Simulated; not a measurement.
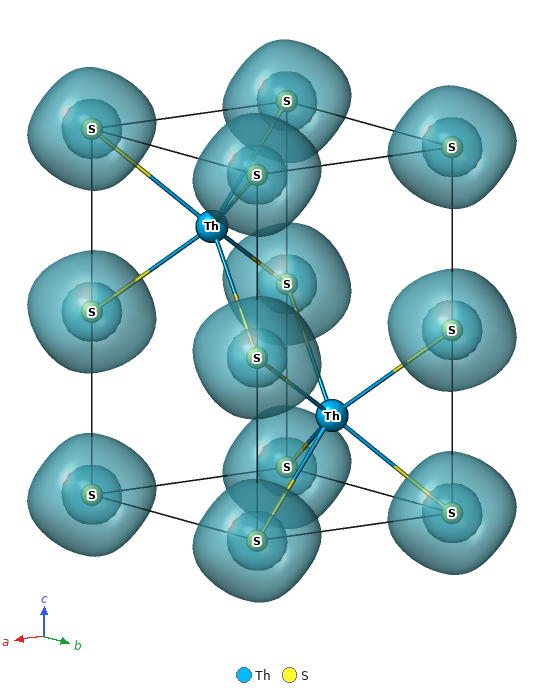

ThS. Isosurface of the ELF at 0.7 (cyan), seen at an oblique angle. Only the valence region is drawn (cores and ρ < 0.01 e/Å³ removed). Sticks mark near contacts.

Space group P6₃/mmc; started from the antiNiAs prototype, which need not be the ambient phase.

The calculation used DFT PBEsol, scalar-relativistic, plane waves, PAW.

In a PAW calculation such maps are meaningful between the atoms, not at the nuclei.

Input

```
crystal:
  lattice:
    - [3.8420251871, 0.0, 0.0]
    - [-1.9210125935, 3.327291414, 0.0]
    - [0.0, 0.0, 7.1515626117]
  atoms:
    - { symbol: Th, position: [0.3333333333, 0.6666666667, 0.25] }
    - { symbol: Th, position: [0.6666666667, 0.3333333333, 0.75] }
    - { symbol: S, position: [0.0, 0.0, 0.0] }
    - { symbol: S, position: [0.0, 0.0, 0.5] }
basis:
  ecutwfc: 420
  ecutrho_ratio: 4
kpoints:
  mp_grid: { grid: [10, 10, 4] }
  band_path:
    path:
      - [[0.0, 0.0, 0.0], [0.5, 0.0, 0.0], [0.33333333, 0.33333333, 0.0], [0.0, 0.0, 0.0], [0.0, 0.0, 0.5], [0.5, 0.0, 0.5], [0.33333333, 0.33333333, 0.5], [0.0, 0.0, 0.5]]
      - [[0.5, 0.0, 0.5], [0.5, 0.0, 0.0]]
      - [[0.33333333, 0.33333333, 0.5], [0.33333333, 0.33333333, 0.0]]
    npoints: 14
hamiltonian:
  xc: pbesol
scf:
  occupations: { method: gaussian, width: 0.05 }
  n_extra_bands: 17
output:
  forces: true
  stress: true
  eigenvalues: true
  populations: true
  hubbard: { sites: [{ species: Th, l: f }] }
  dos: { projected: true, de: 0.02, nscf_kmesh: { grid: [15, 15, 6] } }
  bader: false
  write_density: true
  write_potential: true
  elf: true
  volumetric_format: npy
```

Command:

```sh
dft run input.yaml --threads 4 --pin off --max-ram 4096MiB --backend cpu --events-out ev --progress --plain --runs-dir out
```

Below, planes, directions and counts refer to the conventional cell (a = 3.84 Å, b = 3.84 Å, c = 7.15 Å, α = 90.00°, β = 90.00°, γ = 120.00°).

> What do the ELF domains correspond to?

The ELF exceeds this value in two regions wrapped around S (the valence shell of each), counted in one cell of 4 atoms. Regions shared between cells count once. Along the contacts the grid gives the following. Th–S (2.85 Å): the ELF peaks at about 0.85 in the valence shell of S, 0.8 Å from its nucleus, and drops to about 0.20 between the two atoms; no shared electron pair shows on this line.

> Metal or insulator at this level of theory?

It has no gap at the Fermi level at this level of theory.

Cost: a run of the PBEsol single point behind this (4 atoms in its input) needed 8 s of wall time on 4 threads of Arm Neoverse V2. The host was shared with other jobs. The program was a development build.
